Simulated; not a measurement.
Run report: GeSe₂, molecular dynamics (part 1 of 2)

GeSe₂ (P-3m1, 12 atoms in the cell), computed with DFT, PBEsol, plane waves, PAW, no spin polarisation.

The structure was built on a prototype by a generator. The geometry comes from this level: r2scan-rvv10. It belongs to a series of runs on one base structure; here: nve at 1700 K.

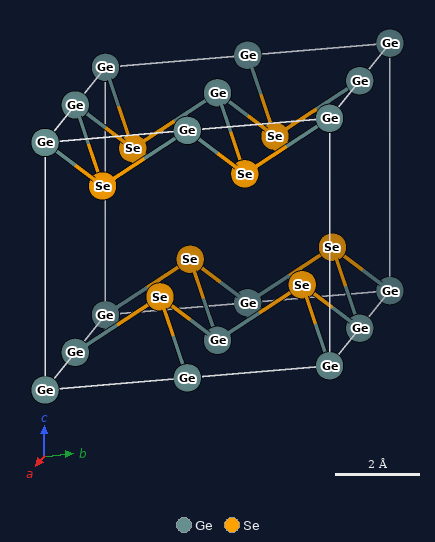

Figure 1. The structure as given in the input (ball-and-stick view of the cell of the calculation, seen slightly off an axis). An atom can appear more than once, as a periodic image. Near neighbours in the periodic cell (some may lie outside the picture): Ge has 6 Se at 2.56 Å; Se has 3 Ge at 2.56 Å.

## Results in brief

```tsv
quantity	value
outcome	finished
mean temperature over the second half	1235 K
trajectory	30 steps, 30 fs
ensemble	nve
temperature in the input	1700 K
time step	1.0 fs
space group of the start (tolerance 0.01 Å)	P-3m1 (164)
electrons treated	184
potential energy (free energy of the electrons) (last step)	−60408.5690 eV
Fermi energy (last step)	8.375 eV
largest force (length of the vector) (last step)	1.826 eV/Å
hardware	4 threads of Arm Neoverse V2, 24 GiB of memory available, shared host
wall time	3.7 min (CPU time 15 min)
peak memory	1.3 GiB
```

## Notes

So short a trajectory is not equilibrated.

## The input
```yaml
crystal:
  lattice:
    - [7.1966373627, 1.0e-10, 0.0]
    - [-3.5983186814, 6.2324707779, 0.0]
    - [0.0, 0.0, 6.1461565995]
  atoms:
    - { symbol: Ge, position: [0.0, 0.0, 0.0] }
    - { symbol: Se, position: [0.1666666667, 0.3333333333, 0.2423790617] }
    - { symbol: Se, position: [0.3333333333, 0.1666666667, 0.7576209383] }
    - { symbol: Ge, position: [0.0, 0.5, 0.0] }
    - { symbol: Se, position: [0.1666666667, 0.8333333333, 0.2423790617] }
    - { symbol: Se, position: [0.3333333333, 0.6666666667, 0.7576209383] }
    - { symbol: Ge, position: [0.5, 0.0, 0.0] }
    - { symbol: Se, position: [0.6666666667, 0.3333333333, 0.2423790617] }
    - { symbol: Se, position: [0.8333333333, 0.1666666667, 0.7576209383] }
    - { symbol: Ge, position: [0.5, 0.5, 0.0] }
    - { symbol: Se, position: [0.6666666667, 0.8333333333, 0.2423790617] }
    - { symbol: Se, position: [0.8333333333, 0.6666666667, 0.7576209383] }
kpoints:
  mp_grid: { grid: [3, 3, 3] }
hamiltonian:
  xc: pbesol
scf:
  occupations: { method: fermi_dirac, width: 0.146 }
md:
  ensemble: nve
  temperature: 1700
  timestep: 1.0
  n_steps: 30
  initial_velocities: maxwell_boltzmann
  seed: 5340
```

Run as:
```bash
dft run input.yaml --threads 4 --pin off --max-ram 3686MiB --backend cpu --events-out ev --progress --plain --runs-dir out
```

## Log
```
Warning: md: disabling space-group detection — thermal motion breaks the input geometry's symmetry, so no spatial operation reduces the k-mesh or symmetrises the density; time reversal is kept, so that k and −k are solved as one point where they differ and the mesh holds both, and exact exchange and, on two spinor components, a DFT+U term hold to it where the run has them: on two components no moment then forms, and a state that bears one, which a typed moment (crystal.atoms[].spin; refused beside efield: under a hybrid functional) reaches, can lie lower, under hf by electronvolts; crystal.symmetry.detect: false (a key that needs symmetry detection or time reversal refuses this as the deck is read) with time_reversal: false beside it drops time reversal too
band count auto-derived: 113 (N_el = 184.0; filled up to band 92; 111 by the electrons, moments and atoms)
Engine: dft, aarch64-unknown-linux-gnu
Pseudopotentials: kind: paw
Pseudopotential: Ge, paw, valence charge 14, recommended cutoff 420 eV (normal), Ge.paw
Pseudopotential: Se, paw, valence charge 16, recommended cutoff 420 eV (normal), Se.paw
Functional definition: PBEsol
  exchange = pbesol_x
  correlation = pbesol_c
Crystal: 12 atoms, lattice volume = 275.673 Å³
Basis set: ecut = 420 eV, 5349 PW (Γ), exchange–correlation on 100×100×90 points (8 copies of the dense FFT grid, shifted against one another)
Bands: 113, of which v1, the nominal top of the filled ones, is band 92 counted from 1 (91 counted from 0)
Symmetry: 1 space group operations
k-points: 14 of 27 (time reversal used)
Non-local potential: Ge, projectors of the file, l = 0: 2, l = 1: 2, l = 2: 3, l = 3: 1
Non-local potential: Se, projectors of the file, l = 0: 2, l = 1: 2, l = 2: 3, l = 3: 1
PAW form: soft (Blöchl's): semilocal exchange-correlation on the pseudo side does not see the compensation charge
PAW frozen core: Ge, regenerated for the run's functional, and the local potential with it (the file was generated under x = pbe(κ = 0.804, μ = 0.2195149727645171), c = pbe(β = 0.06672455060314922))
PAW frozen core: Se, regenerated for the run's functional, and the local potential with it (the file was generated under x = pbe(κ = 0.804, μ = 0.2195149727645171), c = pbe(β = 0.06672455060314922))
PAW one-centre angular grid: Ge, 590 points (default); XC on 64 Gauss nodes
PAW one-centre angular grid: Se, 590 points (default); XC on 64 Gauss nodes
Initial density: superposition of atomic densities (neutral atoms: chi_scale 0, normalization atom), corrected by the library's trained network
Initial wavefunctions: pseudopotential atomic-orbital guess
Functional: x = pbesol(κ = 0.804, μ = 0.12345679012345678), c = pbesol(β = 0.046)
SCF iter   1: F=—  HF=-60409.569880 eV  |F-HF|=—  |Δ(HF+E_count)|=         —  Δρ=2.57e-3  dr2=3.70e-2  ethr=1.77e-3  ⟨swp⟩=5.2  Hψ=5430  notcnv=0  defer=20
preconditioner: auto → LDOS  [metal: Δε(μ)=0.252 eV  Ē_g=10.431 eV  σ=0.146 eV  W_gap=0.40  n_scr=70 (ndim 8)  ℏωp=17.9 eV  f_vac=0.075  D(μ)=4.07/eV (n_scr^D=20)  β→1.0]
SCF iter   2: F=—  HF=-60409.565060 eV  |F-HF|=—  |Δ(HF+E_count)|=   4.82e-3  Δρ=1.78e-3  dr2=2.89e-2  ethr=2.01e-5  ⟨swp⟩=2.0  Hψ=3156  notcnv=0  defer=29
SCF iter   3: F=—  HF=-60409.556172 eV  |F-HF|=—  |Δ(HF+E_count)|=   8.89e-3  Δρ=3.85e-4  dr2=9.64e-4  ethr=1.57e-5  ⟨swp⟩=3.0  Hψ=3074  notcnv=0  defer=29
SCF iter   4: F=—  HF=-60409.556017 eV  |F-HF|=—  |Δ(HF+E_count)|=   1.55e-4  Δρ=7.28e-5  dr2=1.97e-5  ethr=5.24e-7  ⟨swp⟩=2.0  Hψ=1817  notcnv=0  defer=29
SCF iter   5: F=—  HF=-60409.555969 eV  |F-HF|=—  |Δ(HF+E_count)|=   4.76e-5  Δρ=1.87e-5  dr2=1.14e-6  ethr=1.07e-8  ⟨swp⟩=2.0  Hψ=2781  notcnv=0  defer=29
SCF iter   6: F=—  HF=-60409.555932 eV  |F-HF|=—  |Δ(HF+E_count)|=   3.73e-5  Δρ=5.24e-6  dr2=4.81e-8  ethr=6.21e-10  ⟨swp⟩=2.0  Hψ=2779  notcnv=0  defer=29
SCF iter   7: F=-60409.555932 eV  HF=-60409.555932 eV  |F-HF|=2.29e-9  |Δ(HF+E_count)|=   7.14e-8  Δρ=1.00e-6  dr2=1.94e-9  ethr=6.52e-12  ⟨swp⟩=4.0  Hψ=5518  notcnv=0
SCF 1 converged in 7 iterations: F = -60409.555932 eV  dr2 = 1.94e-9
  greatest PAW one-centre occupation: 1.000 electrons in one spin orbital (limit 2), on the Se atom at site 7 (counted from 0), in its partial waves of l = 2
md step     0: t =     0.00 fs  T =  1700.0 K  F+E_penalty+E_count = -60409.55593174 eV  E_kin = 2.417162 eV  conserved = -60407.13876976 eV  (7 SCF iters)
Initial density: handed on by an earlier stage of this run
Initial wavefunctions: those handed on with the density
iter 1 solved again at ethr=6.30e-7 eV; its pass at ethr=3.10e-3 eV (dr2=1.16e-3 eV) is discarded
SCF iter   1: F=—  HF=-60409.556156 eV  |F-HF|=—  |Δ(HF+E_count)|=         —  Δρ=9.19e-4  dr2=1.14e-3  ethr=6.30e-7  ⟨swp⟩=2.1  Hψ=7105  notcnv=0
preconditioner: auto → LDOS  [metal: Δε(μ)=0.254 eV  Ē_g=10.435 eV  σ=0.146 eV  W_gap=0.40  n_scr=70 (ndim 8)  ℏωp=17.9 eV  f_vac=0.068  D(μ)=4.07/eV (n_scr^D=20)  β→1.0]
SCF iter   2: F=—  HF=-60409.556013 eV  |F-HF|=—  |Δ(HF+E_count)|=   1.44e-4  Δρ=3.62e-4  dr2=5.69e-4  ethr=6.20e-7  ⟨swp⟩=2.0  Hψ=2327  notcnv=0
SCF iter   3: F=—  HF=-60409.555823 eV  |F-HF|=—  |Δ(HF+E_count)|=   1.90e-4  Δρ=6.65e-5  dr2=2.87e-5  ethr=3.09e-7  ⟨swp⟩=2.0  Hψ=2319  notcnv=0
SCF iter   4: F=—  HF=-60409.555783 eV  |F-HF|=—  |Δ(HF+E_count)|=   3.94e-5  Δρ=1.45e-5  dr2=8.91e-7  ethr=1.56e-8  ⟨swp⟩=2.4  Hψ=2461  notcnv=0
SCF iter   5: F=—  HF=-60409.555747 eV  |F-HF|=—  |Δ(HF+E_count)|=   3.62e-5  Δρ=4.58e-6  dr2=8.93e-8  ethr=4.84e-10  ⟨swp⟩=2.1  Hψ=2327  notcnv=0
SCF iter   6: F=-60409.555747 eV  HF=-60409.555747 eV  |F-HF|=5.68e-10  |Δ(HF+E_count)|=   8.77e-9  Δρ=1.26e-6  dr2=4.19e-9  ethr=6.52e-12  ⟨swp⟩=4.0  Hψ=5502  notcnv=0
SCF 2 converged in 6 iterations: F = -60409.555747 eV  dr2 = 4.19e-9
  greatest PAW one-centre occupation: 1.000 electrons in one spin orbital (limit 2), on the Se atom at site 8 (counted from 0), in its partial waves of l = 2
md step     1: t =     1.00 fs  T =  1699.9 K  F+E_penalty+E_count = -60409.55574702 eV  E_kin = 2.416980 eV  conserved = -60407.13876729 eV  (6 SCF iters)
[... from here on the SCF iterations and repeated set-up lines of each step are left out, up to the last step ...]
SCF 3 converged in 6 iterations: F = -60409.552001 eV  dr2 = 4.27e-9
md step     2: t =     2.00 fs  T =  1697.2 K  F+E_penalty+E_count = -60409.55200096 eV  E_kin = 2.413237 eV  conserved = -60407.13876436 eV  (6 SCF iters)
SCF 4 converged in 6 iterations: F = -60409.544748 eV  dr2 = 4.38e-9
md step     3: t =     3.00 fs  T =  1692.1 K  F+E_penalty+E_count = -60409.54474759 eV  E_kin = 2.405987 eV  conserved = -60407.13876037 eV  (6 SCF iters)
SCF 5 converged in 6 iterations: F = -60409.534058 eV  dr2 = 4.48e-9
md step     4: t =     4.00 fs  T =  1684.6 K  F+E_penalty+E_count = -60409.53405773 eV  E_kin = 2.395302 eV  conserved = -60407.13875538 eV  (6 SCF iters)
SCF 6 converged in 2 iterations: F = -60409.520018 eV  dr2 = 3.62e-9
md step     5: t =     5.00 fs  T =  1674.8 K  F+E_penalty+E_count = -60409.52001821 eV  E_kin = 2.381269 eV  conserved = -60407.13874880 eV  (2 SCF iters)
SCF 7 converged in 3 iterations: F = -60409.502731 eV  dr2 = 4.25e-10
md step     6: t =     6.00 fs  T =  1662.6 K  F+E_penalty+E_count = -60409.50273123 eV  E_kin = 2.363990 eV  conserved = -60407.13874075 eV  (3 SCF iters)
SCF 8 converged in 3 iterations: F = -60409.482314 eV  dr2 = 2.45e-9
md step     7: t =     7.00 fs  T =  1648.3 K  F+E_penalty+E_count = -60409.48231357 eV  E_kin = 2.343582 eV  conserved = -60407.13873186 eV  (3 SCF iters)
SCF 9 converged in 2 iterations: F = -60409.458896 eV  dr2 = 6.42e-9
md step     8: t =     8.00 fs  T =  1631.8 K  F+E_penalty+E_count = -60409.45889579 eV  E_kin = 2.320174 eV  conserved = -60407.13872214 eV  (2 SCF iters)
SCF 10 converged in 3 iterations: F = -60409.432622 eV  dr2 = 1.59e-10
md step     9: t =     9.00 fs  T =  1613.3 K  F+E_penalty+E_count = -60409.43262155 eV  E_kin = 2.293910 eV  conserved = -60407.13871168 eV  (3 SCF iters)
SCF 11 converged in 6 iterations: F = -60409.403647 eV  dr2 = 5.06e-9
md step    10: t =    10.00 fs  T =  1592.9 K  F+E_penalty+E_count = -60409.40364670 eV  E_kin = 2.264946 eV  conserved = -60407.13870113 eV  (6 SCF iters)
SCF 12 converged in 3 iterations: F = -60409.372139 eV  dr2 = 1.36e-9
md step    11: t =    11.00 fs  T =  1570.8 K  F+E_penalty+E_count = -60409.37213862 eV  E_kin = 2.233449 eV  conserved = -60407.13868997 eV  (3 SCF iters)
SCF 13 converged in 2 iterations: F = -60409.338275 eV  dr2 = 5.00e-9
md step    12: t =    12.00 fs  T =  1547.0 K  F+E_penalty+E_count = -60409.33827532 eV  E_kin = 2.199598 eV  conserved = -60407.13867758 eV  (2 SCF iters)
SCF 14 converged in 3 iterations: F = -60409.302245 eV  dr2 = 4.97e-10
md step    13: t =    13.00 fs  T =  1521.7 K  F+E_penalty+E_count = -60409.30224467 eV  E_kin = 2.163580 eV  conserved = -60407.13866474 eV  (3 SCF iters)
SCF 15 converged in 3 iterations: F = -60409.264244 eV  dr2 = 6.49e-10
md step    14: t =    14.00 fs  T =  1494.9 K  F+E_penalty+E_count = -60409.26424362 eV  E_kin = 2.125592 eV  conserved = -60407.13865146 eV  (3 SCF iters)
SCF 16 converged in 2 iterations: F = -60409.224477 eV  dr2 = 2.65e-9
md step    15: t =    15.00 fs  T =  1467.0 K  F+E_penalty+E_count = -60409.22447730 eV  E_kin = 2.085840 eV  conserved = -60407.13863764 eV  (2 SCF iters)
SCF 17 converged in 3 iterations: F = -60409.183158 eV  dr2 = 6.24e-10
md step    16: t =    16.00 fs  T =  1437.9 K  F+E_penalty+E_count = -60409.18315818 eV  E_kin = 2.044535 eV  conserved = -60407.13862347 eV  (3 SCF iters)
SCF 18 converged in 2 iterations: F = -60409.140505 eV  dr2 = 6.24e-9
md step    17: t =    17.00 fs  T =  1407.9 K  F+E_penalty+E_count = -60409.14050518 eV  E_kin = 2.001896 eV  conserved = -60407.13860899 eV  (2 SCF iters)
SCF 19 converged in 3 iterations: F = -60409.096743 eV  dr2 = 3.05e-10
md step    18: t =    18.00 fs  T =  1377.2 K  F+E_penalty+E_count = -60409.09674265 eV  E_kin = 1.958148 eV  conserved = -60407.13859424 eV  (3 SCF iters)
SCF 20 converged in 2 iterations: F = -60409.052099 eV  dr2 = 9.52e-9
md step    19: t =    19.00 fs  T =  1345.8 K  F+E_penalty+E_count = -60409.05209938 eV  E_kin = 1.913520 eV  conserved = -60407.13857939 eV  (2 SCF iters)
SCF 21 converged in 6 iterations: F = -60409.006807 eV  dr2 = 7.37e-9
md step    20: t =    20.00 fs  T =  1313.9 K  F+E_penalty+E_count = -60409.00680747 eV  E_kin = 1.868243 eV  conserved = -60407.13856476 eV  (6 SCF iters)
SCF 22 converged in 3 iterations: F = -60408.961101 eV  dr2 = 2.12e-9
md step    21: t =    21.00 fs  T =  1281.8 K  F+E_penalty+E_count = -60408.96110120 eV  E_kin = 1.822551 eV  conserved = -60407.13854992 eV  (3 SCF iters)
SCF 23 converged in 2 iterations: F = -60408.915216 eV  dr2 = 6.94e-9
md step    22: t =    22.00 fs  T =  1249.5 K  F+E_penalty+E_count = -60408.91521563 eV  E_kin = 1.776681 eV  conserved = -60407.13853480 eV  (2 SCF iters)
SCF 24 converged in 3 iterations: F = -60408.869385 eV  dr2 = 7.01e-10
md step    23: t =    23.00 fs  T =  1217.3 K  F+E_penalty+E_count = -60408.86938536 eV  E_kin = 1.730865 eV  conserved = -60407.13851999 eV  (3 SCF iters)
SCF 25 converged in 2 iterations: F = -60408.823843 eV  dr2 = 9.66e-9
md step    24: t =    24.00 fs  T =  1185.3 K  F+E_penalty+E_count = -60408.82384299 eV  E_kin = 1.685338 eV  conserved = -60407.13850531 eV  (2 SCF iters)
SCF 26 converged in 3 iterations: F = -60408.778818 eV  dr2 = 1.67e-10
md step    25: t =    25.00 fs  T =  1153.6 K  F+E_penalty+E_count = -60408.77881765 eV  E_kin = 1.640327 eV  conserved = -60407.13849088 eV  (3 SCF iters)
SCF 27 converged in 2 iterations: F = -60408.734533 eV  dr2 = 4.31e-9
md step    26: t =    26.00 fs  T =  1122.5 K  F+E_penalty+E_count = -60408.73453332 eV  E_kin = 1.596057 eV  conserved = -60407.13847681 eV  (2 SCF iters)
SCF 28 converged in 3 iterations: F = -60408.691207 eV  dr2 = 2.83e-10
md step    27: t =    27.00 fs  T =  1092.1 K  F+E_penalty+E_count = -60408.69120725 eV  E_kin = 1.552744 eV  conserved = -60407.13846330 eV  (3 SCF iters)
SCF 29 converged in 2 iterations: F = -60408.649048 eV  dr2 = 7.18e-9
md step    28: t =    28.00 fs  T =  1062.4 K  F+E_penalty+E_count = -60408.64904820 eV  E_kin = 1.510598 eV  conserved = -60407.13845047 eV  (2 SCF iters)
SCF 30 converged in 3 iterations: F = -60408.608255 eV  dr2 = 1.37e-9
md step    29: t =    29.00 fs  T =  1033.7 K  F+E_penalty+E_count = -60408.60825483 eV  E_kin = 1.469816 eV  conserved = -60407.13843842 eV  (3 SCF iters)
iter 1 solved again at ethr=3.95e-7 eV; its pass at ethr=3.10e-3 eV (dr2=7.28e-4 eV) is discarded
SCF iter   1: F=—  HF=-60408.569235 eV  |F-HF|=—  |Δ(HF+E_count)|=         —  Δρ=6.57e-4  dr2=6.84e-4  ethr=3.95e-7  ⟨swp⟩=2.0  Hψ=6772  notcnv=0
preconditioner: auto → LDOS  [metal: Δε(μ)=0.065 eV  Ē_g=10.380 eV  σ=0.146 eV  W_gap=0.11  n_scr=70 (ndim 8)  ℏωp=17.9 eV  f_vac=0.060  D(μ)=4.68/eV (n_scr^D=26)  β→1.0]
SCF iter   2: F=—  HF=-60408.569155 eV  |F-HF|=—  |Δ(HF+E_count)|=   7.98e-5  Δρ=2.72e-4  dr2=3.54e-4  ethr=3.72e-7  ⟨swp⟩=2.0  Hψ=2743  notcnv=0
SCF iter   3: F=—  HF=-60408.569043 eV  |F-HF|=—  |Δ(HF+E_count)|=   1.12e-4  Δρ=5.74e-5  dr2=2.32e-5  ethr=1.93e-7  ⟨swp⟩=2.0  Hψ=2320  notcnv=0
SCF iter   4: F=—  HF=-60408.569051 eV  |F-HF|=—  |Δ(HF+E_count)|=   8.00e-6  Δρ=1.29e-5  dr2=9.15e-7  ethr=1.26e-8  ⟨swp⟩=2.0  Hψ=2321  notcnv=0
SCF iter   5: F=—  HF=-60408.569014 eV  |F-HF|=—  |Δ(HF+E_count)|=   3.69e-5  Δρ=4.50e-6  dr2=9.49e-8  ethr=4.97e-10  ⟨swp⟩=2.0  Hψ=2266  notcnv=0
SCF iter   6: F=-60408.569014 eV  HF=-60408.569014 eV  |F-HF|=3.59e-9  |Δ(HF+E_count)|=   6.83e-9  Δρ=1.29e-6  dr2=7.10e-9  ethr=6.52e-12  ⟨swp⟩=4.0  Hψ=5465  notcnv=0
SCF 31 converged in 6 iterations: F = -60408.569014 eV  dr2 = 7.10e-9
md step    30: t =    30.00 fs  T =  1006.1 K  F+E_penalty+E_count = -60408.56901394 eV  E_kin = 1.430587 eV  conserved = -60407.13842736 eV  (6 SCF iters)
```

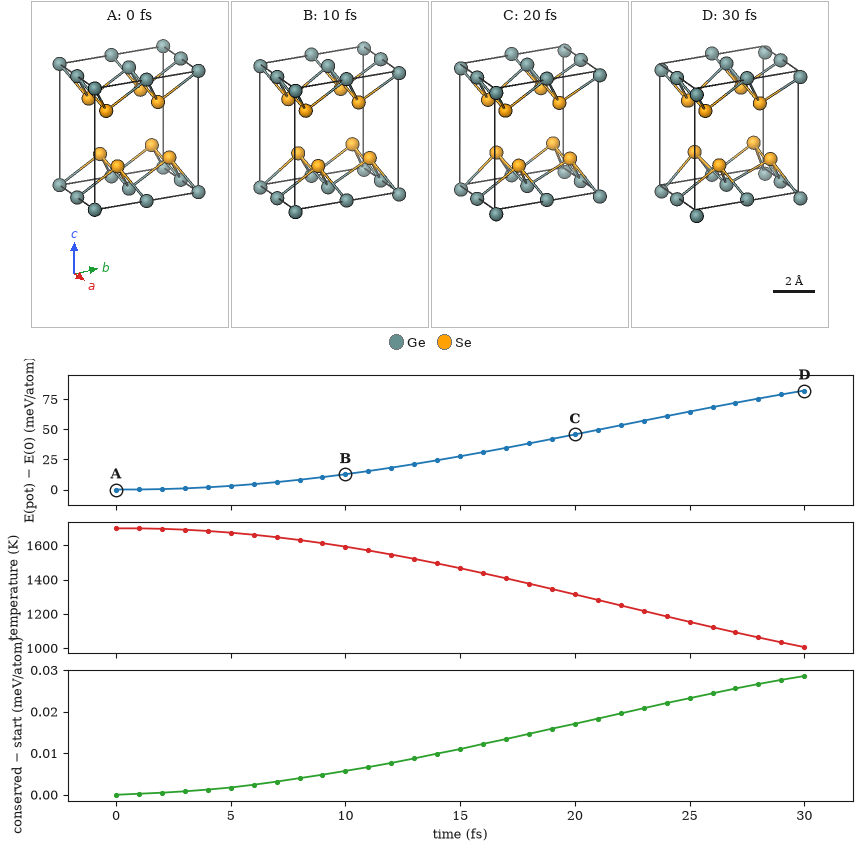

Figure 2. Frames of the molecular dynamics (ball-and-stick, simulation cell, seen slightly off an axis) above the curves, on which the letters mark them. The trajectory kept here has 31 frames over 30 fs. The temperature starts at 1700 K, ranges from 1006 to 1700 K and averages 1235 K over the second half. The potential energy ends 82.2 meV/atom above its first value. The conserved quantity stays within 0.029 meV/atom. With the common drift removed, the root-mean-square displacement is 0.20 Å, and Ge1 has moved furthest (0.34 Å).

```
SCF converged after 6 iterations
Free energy (F): -60408.569014 eV
Harris-Foulkes:  -60408.569014 eV  (|F-HF|=3.59e-9)
Internal energy: -60408.232787 eV  (E = F + TS)
E sigma→0 (E₀):  -60408.400901 eV
Entropy (-TS):   -0.336227 eV (-28.019 meV/atom)
Fermi energy:    8.375352 eV
--- Per-component energies (eV) ---
  E_band       = -3633.431675
  E_kinetic    = 1393.219007
  E_local      = -30020.024157  (includes V_loc(G=0)·N_el)
  E_nonlocal   = -3056.505671
  E_hartree    = 14303.529535
  E_xc         = -1125.058202
  E_vxc        = -1041.800480  (∫ρ·V_xc dr)
  E_paw        = -22862.179847  (= ΣΔE_a)
  E_vpaw       = 484.624053  (= ΣTr[D̂ρ^β])
  E_aug_tail   = -0.003555  (compensation charges beyond the density's cutoff)
  E_ewald      = -19052.949245
  E_core_change = 11.739348  (= ΣΔE_core)
  E_smearing   = -0.336227  (= −TS)
  E_closure    = -0.000000  (closes the sum)
  Σ components = -60408.569014   (vs F -60408.569014, Δ=0.00e0)
--- Forces (eV/Å), atoms counted from 1 ---
  atom   1  Ge    -0.36095614    -0.60444095     1.56518446
  atom   2  Se    -0.25287653     0.24968318    -0.61465498
  atom   3  Se     1.17410120     0.78064049    -0.13849721
  atom   4  Ge     0.67986222     0.68909205    -0.14385451
  atom   5  Se     0.05571892    -0.20075082    -0.72318672
  atom   6  Se    -0.38208846    -0.79367605    -0.76088147
  atom   7  Ge    -1.72029041     0.03282911     0.61246648
  atom   8  Se    -0.04173295    -0.43647884     0.29994468
  atom   9  Se     0.13413154     1.10470314    -1.05927046
  atom  10  Ge    -0.44064608     0.49960612    -0.46520928
  atom  11  Se     1.00914738    -0.49857157     1.23784338
  atom  12  Se     0.14563503    -0.82264795     0.19010887
  max |Σ_I F_I| component: 1.21e-5 eV/Å
--- MD trajectory: 30 steps, t = 0.0 → 30.0 fs ---
  final state: T = 1006.1 K   F+E_penalty+E_count = -60408.56901394 eV   E_kin = 1.430587 eV
  conserved energy: peak-to-peak 3.424e-4 eV (2.853e-5 eV/atom) over 30.0 fs
```

## File md.tsv
```
# step	time_fs	lagrangian_ev	e_kin_ev	conserved_ev	temperature_k	n_scf	instantaneous_pressure_gpa	pulay_correction_pressure_gpa	volume_ang3	basis_selection	selection_volumetric_strain	selection_max_deviatoric_strain	pulay_correction_read	pulay_correction_kernel_widenings	a_ang	b_ang	c_ang	alpha_deg	beta_deg	gamma_deg	quantum_kinetic_energy_ev	gyration_radius_ang	target_temperature_k	e_deformation_potential
0	0.000000	-6.0409555932e4	2.4171619800e0	-6.0407138770e4	1700.0000	7	nan	nan	nan	nan	nan	nan	nan	nan	nan	nan	nan	nan	nan	nan	nan	nan	nan	0.0000000000e0
1	1.000000	-6.0409555747e4	2.4169797222e0	-6.0407138767e4	1699.8718	6	nan	nan	nan	nan	nan	nan	nan	nan	nan	nan	nan	nan	nan	nan	nan	nan	nan	0.0000000000e0
2	2.000000	-6.0409552001e4	2.4132366017e0	-6.0407138764e4	1697.2393	6	nan	nan	nan	nan	nan	nan	nan	nan	nan	nan	nan	nan	nan	nan	nan	nan	nan	0.0000000000e0
3	3.000000	-6.0409544748e4	2.4059872271e0	-6.0407138760e4	1692.1408	6	nan	nan	nan	nan	nan	nan	nan	nan	nan	nan	nan	nan	nan	nan	nan	nan	nan	0.0000000000e0
4	4.000000	-6.0409534058e4	2.3953023489e0	-6.0407138755e4	1684.6260	6	nan	nan	nan	nan	nan	nan	nan	nan	nan	nan	nan	nan	nan	nan	nan	nan	nan	0.0000000000e0
5	5.000000	-6.0409520018e4	2.3812694106e0	-6.0407138749e4	1674.7566	2	nan	nan	nan	nan	nan	nan	nan	nan	nan	nan	nan	nan	nan	nan	nan	nan	nan	0.0000000000e0
6	6.000000	-6.0409502731e4	2.3639904849e0	-6.0407138741e4	1662.6043	3	nan	nan	nan	nan	nan	nan	nan	nan	nan	nan	nan	nan	nan	nan	nan	nan	nan	0.0000000000e0
7	7.000000	-6.0409482314e4	2.3435817014e0	-6.0407138732e4	1648.2507	3	nan	nan	nan	nan	nan	nan	nan	nan	nan	nan	nan	nan	nan	nan	nan	nan	nan	0.0000000000e0
8	8.000000	-6.0409458896e4	2.3201736465e0	-6.0407138722e4	1631.7877	2	nan	nan	nan	nan	nan	nan	nan	nan	nan	nan	nan	nan	nan	nan	nan	nan	nan	0.0000000000e0
```
